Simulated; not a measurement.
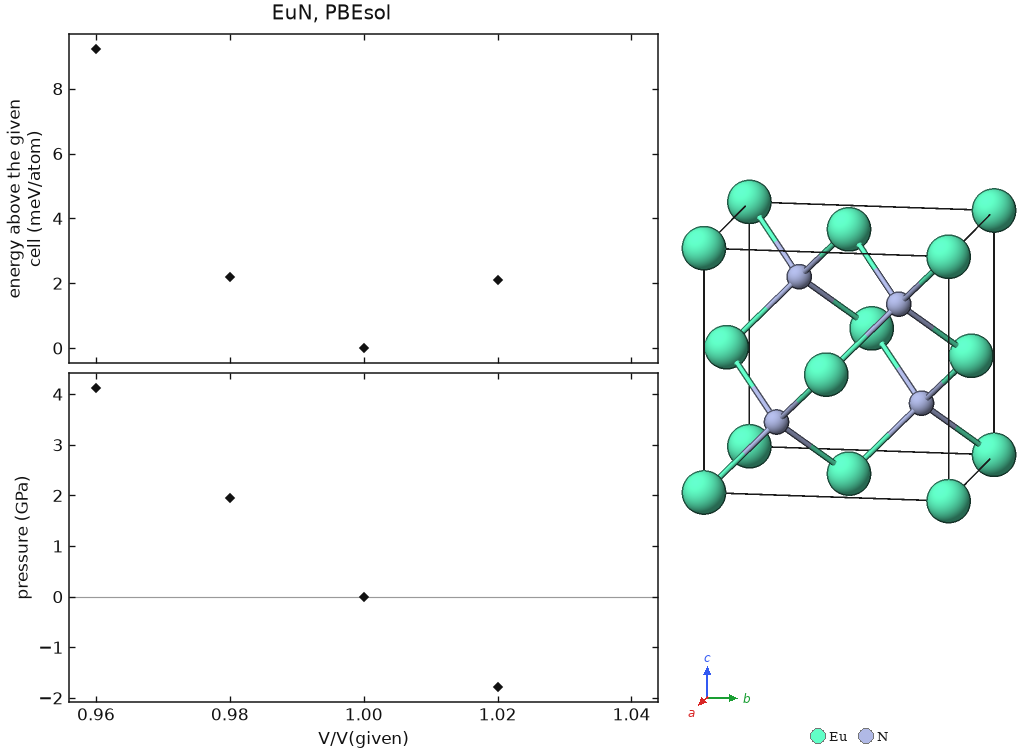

The plot gives the computed energy above the given cell and pressure against V/V(given) for EuN, space group F-43m (No. 216) (cell built by us, not taken from a database). The conventional cell is drawn beside the plot.

Cell as given: a = 3.751 Å, b = 3.751 Å, c = 3.751 Å, α = 60.00°, β = 60.00°, γ = 60.00°; 2 atoms.

How it was computed, with an electronic-structure code: plane-wave density functional theory, PAW datasets, Gaussian smearing 0.05 eV: equation of state, the given cell scaled in volume with shape and atoms relaxed at each volume (as far as symmetry leaves them free); third-order Birch-Murnaghan fit. Level: PBEsol, collinear spin. The state reached is ferromagnetic.

```json
{"setting": "PAW set", "value": "soft_2"}
{"setting": "wave cutoff", "value": "420 eV"}
{"setting": "k mesh", "value": "10×10×10"}
{"setting": "symmetry use", "value": "detected"}
```

V(given) is 18.66 Å³/atom.

The point at V/V(given) 1.04 is left out of the plot. What does the calculation give there?

```csv
V/V(given),energy above the given cell (meV/atom),pressure (GPa)
1.04,8.18,-3.376
```

Keep in mind: not tested for a lower state.

Cost: 5 of the runs behind this (inputs of 2 atoms) needed 6.7 to 15 s of wall time each (median 6.8 s), on 4 threads (processor not recorded). The program was a development build.
